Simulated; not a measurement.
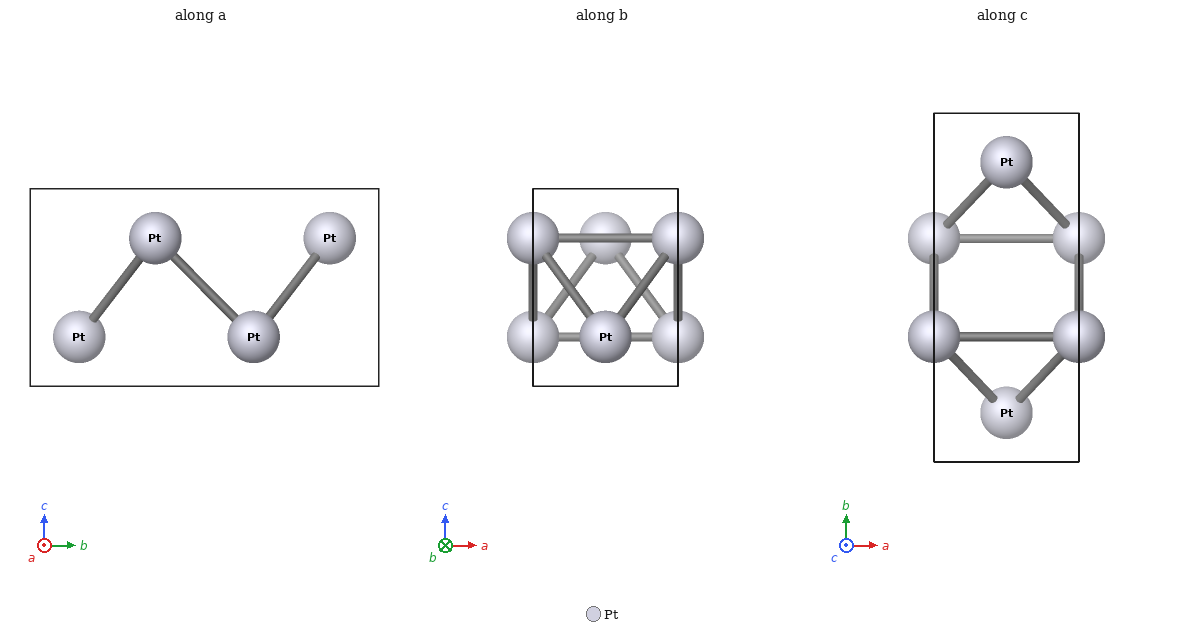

Crystal structure, ball-and-stick style, seen along the a axis, along the b axis and along the c axis. Thin lines show the conventional unit cell, with boundary atoms drawn in all their periodic places.

Lattice parameters: a = 2.6934 Å, b = 6.4834 Å, c = 3.6723 Å, α = 90.000°, β = 90.000°, γ = 90.000°.

Reconstruct the structure as a CIF in P1 with every atom of the cell, with free fractional coordinates to two decimals.

```cif
data_structure
_symmetry_space_group_name_H-M 'P 1'
_symmetry_Int_Tables_number 1
_cell_length_a 2.6934
_cell_length_b 6.4834
_cell_length_c 3.6723
_cell_angle_alpha 90.000
_cell_angle_beta 90.000
_cell_angle_gamma 90.000
_cell_volume 64.13
loop_
_atom_site_label
_atom_site_type_symbol
_atom_site_fract_x
_atom_site_fract_y
_atom_site_fract_z
_atom_site_occupancy
Pt1 Pt 0.50 0.14 0.25 1
Pt2 Pt 0.00 0.36 0.75 1
Pt3 Pt 0.00 0.64 0.25 1
Pt4 Pt 0.50 0.86 0.75 1
```

It goes back to a structure type filled with this element by a generator (whether the element takes this form wasn't checked). Earlier steps of the study may have refined or changed the cell and positions. It was the input of a calculation with the program.

At this level of theory the cell isn't at rest (compressed, at 10 GPa), so its distances can differ from those at equilibrium, the more so the softer the solid.

Time and hardware: a run of the PBE equation of state behind this (2 atoms in its input) needed 40 s of wall time on 2 threads of Arm Neoverse V1, with a peak memory of 0.72 GiB. Command: `dft run input.yaml --threads 2 --pin off --max-ram 6144MiB --backend cpu --events-out ev --progress --plain --runs-dir out`. The host was shared, so the time is rough. The program was a development build.
